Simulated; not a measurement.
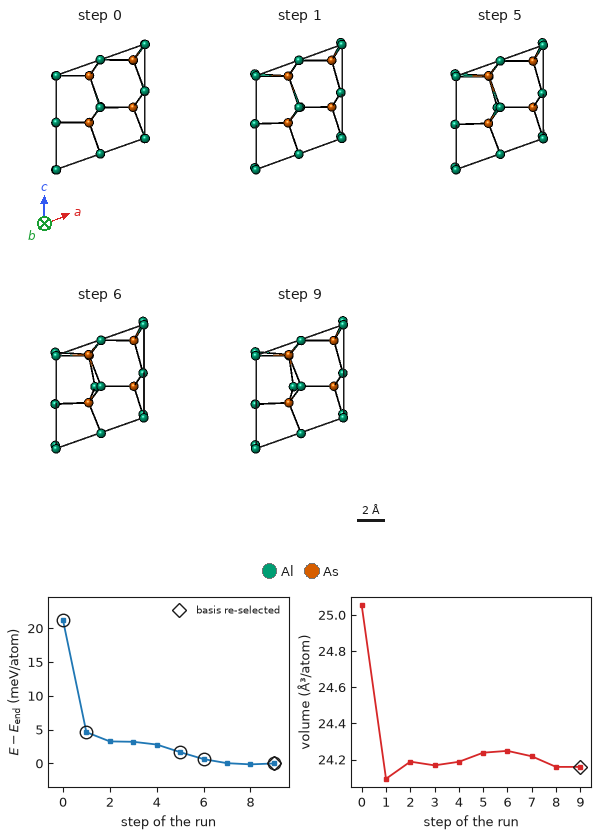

Frames of a relaxation of crystalline Al₈As₇ (a generated structure, set up in P1) (coarse preliminary run), marked on the history of the run. A ball-and-stick model of the cell of the calculation, reduced to other axes (origin shifted), seen along the b axis. Lengths and directions refer to the drawn axes.

Case: 1 of 8 As atoms taken out at random.

Method: DFT PBE, scalar-relativistic, plane waves, PAW. Settings: plane-wave cutoff 420 eV; k-point mesh 2 × 2 × 2; occupations gaussian; smearing width 0.1 eV; mesh shifted by (0.5, 0.5, 0.5); no spin polarisation; cell and atoms relaxed; force threshold 0.04 eV/Å; at most 50 steps.

**What happens along the run?**

The largest move relative to the cell is that of an Al atom, 0.49 Å along [−3 1 1]. Largest moves by element: Al 0.49 Å, As 0.15 Å. The volume changes by −3.6 %, with a 8.100 → 7.999 Å (−1.2 %), b 8.100 → 8.005 Å (−1.2 %), c 8.100 → 8.007 Å (−1.2 %). Among the contacts that change: Al–As 2.428 → 2.544 Å, Al–As 2.549 → 2.450 Å, Al–As 2.488 → 2.413 Å, Al–As 2.509 → 2.448 Å. Among the angles between lasting bonds that change: Al–As–Al 107.9° → 124.7°, Al–As–Al 109.9° → 124.6°, As–Al–As 109.4° → 118.2°. The space group, which depends on the tolerance, stays P1 (No. 1). The energy falls by 21.3 meV per atom in 8 accepted moves (9 points after the start). The largest force component goes from 0.76 to 0.017 eV/Å. Pressure: −0.80 GPa at the start and 0.00 GPa at the end. The SCF was repeated once at an unchanged geometry on a basis and grid sized afresh for the cell, which shifted the energy by 0.1 meV per atom at most. Energy changes below include the shifts from bases selected anew. From step 0 to 1: an Al atom moves most (0.19 Å), volume −3.8 %, energy −16.6 meV per atom. From step 1 to 5: an Al atom moves most (0.28 Å), volume +0.6 %, energy −3.0 meV per atom. From step 5 to 6: an Al atom moves most (0.19 Å), energy −1.0 meV per atom. From step 6 to 9: an Al atom moves most (0.11 Å), volume −0.4 %, energy −0.6 meV per atom.

```tsv
step	E − E(0), meV/atom	largest force component, eV/Å	pressure, GPa	volume, Å³/atom	note
0	0.00	0.7636	-0.80	25.053	
1	-16.62	0.1760	-0.11	24.094	
2	-17.99	0.0558	0.01	24.189	
3	-18.04	0.0769	0.04	24.168	
4	-18.45	0.0637	0.03	24.188	
5	-19.58	0.0907	-0.01	24.238	
6	-20.61	0.1156	-0.11	24.248	
7	-21.21	0.0517	-0.17	24.218	
8	-21.38	0.0172	0.01	24.160	
9	-21.25	0.0173	0.00	24.160	same geometry, new basis
```

Limits of the set-up: the k-point mesh may be coarse for a cell with partly filled bands.

The PBE cell relaxation behind this (15 atoms in its input) needed 63 s (wall time) on 4 threads of Intel Xeon at 2.7 GHz, with a peak memory of 0.92 GiB. Command: `dft run input.yaml --threads 4 --pin off --max-ram 9216MiB --backend cpu --events-out ev --progress --plain --runs-dir out`. The host was shared with other jobs. The program was a development build.
